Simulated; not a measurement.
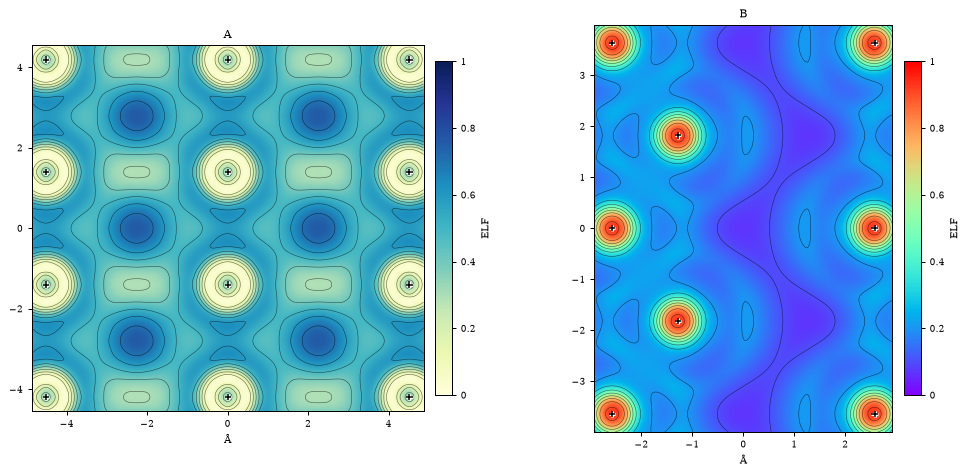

The ELF of 2 systems, each on a plane through atoms (crosses mark nuclei in the plane).

Computed with DFT, LDA (PW92), plane waves (420 eV) with PAW, scalar-relativistic.

System 1: Al, the (010) plane of the conventional cell. Space group P6/mmm; set up as Al, omega (AlB2-type); a generated structure, not necessarily the stable one; a base cell at its own volume; computed without spin polarisation.

```
CELL_PARAMETERS angstrom
4.51880 0.00000 0.00000
-2.25940 3.91340 0.00000
0.00000 0.00000 2.79585
ATOMIC_POSITIONS crystal
Al 0.00000 0.00000 0.00000
Al 0.33333 0.66667 0.50000
Al 0.66667 0.33333 0.50000
```

System 2: Cu, the (011) plane of the conventional cell. Space group Fd-3m; set up as Cu, diamond; a generated structure, not necessarily the stable one; a base cell at its own volume; computed without spin polarisation.

```xyz
8
Lattice="5.1489 0.0000 0.0000 0.0000 5.1489 0.0000 0.0000 0.0000 5.1489" Properties=species:S:1:pos:R:3 pbc="T T T"
Cu    3.8617    1.2872    1.2872
Cu    1.2872    3.8617    1.2872
Cu    1.2872    1.2872    3.8617
Cu    3.8617    3.8617    3.8617
Cu    2.5744    0.0000    0.0000
Cu    0.0000    2.5744    0.0000
Cu    0.0000    0.0000    2.5744
Cu    2.5744    2.5744    2.5744
```

**Which map belongs to which system?**

Panel A is system 1, Al: the plane holds Al. Al–Al (2.80 Å): the ELF peaks at about 0.65 between the atoms. Panel B is system 2, Cu: the plane holds Cu. Cu–Cu (2.23 Å): the ELF is about 0.20 at the midpoint; no shared electron pair shows on this line.

Run times: of two timed runs behind this (inputs of 2 to 3 atoms), the shorter took 1.4 s of wall time and the longer 1.9 s, on 2 threads (processor not recorded). The program was a development build.
